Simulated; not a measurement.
Consider BP.

```
CELL_PARAMETERS angstrom
7.82715 0.00000 -1.97499
0.00000 3.23722 0.00000
-2.20321 0.00000 4.89130
ATOMIC_POSITIONS crystal
B 0.07924 0.00000 0.94763
B 0.57924 0.50000 0.94763
B 0.42076 0.50000 0.05237
B 0.92076 0.00000 0.05237
P 0.40194 0.00000 0.24153
P 0.90194 0.50000 0.24153
P 0.09806 0.50000 0.75847
P 0.59806 0.00000 0.75847
```

Space group C2/m; a cell that goes back to a database of computed crystals (as listed there, or changed since), not necessarily the ambient phase; started from the InSe-12 prototype, which need not be the ambient phase.

The calculation used an electronic-structure code, DFT, r2SCAN+rVV10, plane waves, PAW.

Question: What will maps of the valence pseudo-density and electron localisation function show?

Answer: B–B (1.69 Å): ρ at the midpoint is about 1 e/Å³; the ELF peaks at about 0.95 between the atoms (localised, covalent bonding).
B–P (2.04 Å): the density is about 0.78 e/Å³ at the midpoint; the ELF peaks at about 0.95 between the atoms: localised, covalent bonding.

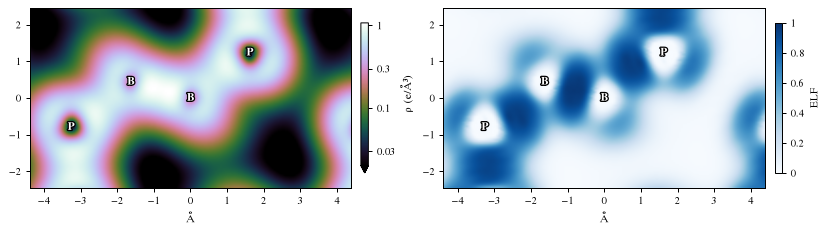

Computed valence pseudo-density and electron localisation function on the (010) plane of the conventional cell, in this order. 

In a PAW calculation such maps are meaningful between the atoms, not at the nuclei.

Timing: the r2SCAN+rVV10 single point behind this (4 atoms in its input) needed 21 s (wall time) on 2 threads of AMD EPYC 7R43 (Zen 3), with a peak memory of 0.79 GiB. Command: `dft run input.yaml --threads 2 --pin off --max-ram 2211MiB --backend cpu --events-out ev --progress --plain --runs-dir out`. The host was shared, so the time is rough. The program was a development build.
